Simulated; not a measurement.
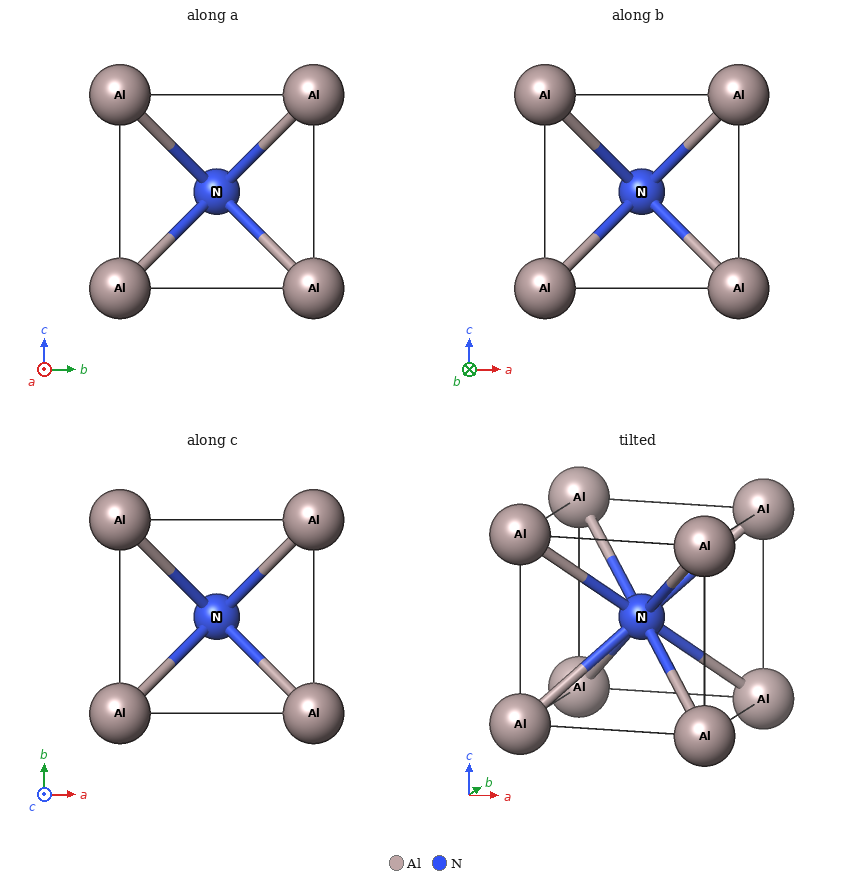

This ball-and-stick model is shown along the a axis, along the b axis, along the c axis and slightly off an axis. The lines enclose the conventional unit cell; boundary atoms appear with their images.

Lattice parameters: a = 2.848 Å, b = 2.848 Å, c = 2.848 Å, α = 90.00°, β = 90.00°, γ = 90.00°. Put a along x and b in the xy plane.

### Convert the drawing into a POSCAR file.

```
Al N
1.0
     2.848    0.000    0.000
     0.000    2.848    0.000
     0.000    0.000    2.848
Al N
1 1
Direct
  0.0000 0.0000 0.0000
  0.5000 0.5000 0.5000
```

Where the cell comes from: a generated cell, made by putting these elements into a known structure type (the compound may or may not exist in this form). No relaxation was applied. It was run through an electronic-structure code as a DFT input.

At this level of theory the cell isn't at rest (stretched, at -28 GPa), so its distances can differ from those at equilibrium, the more so the softer the solid.

Cost: the run behind this (2 atoms in its input) took 12 s on one thread (processor not recorded). The program was a development build.
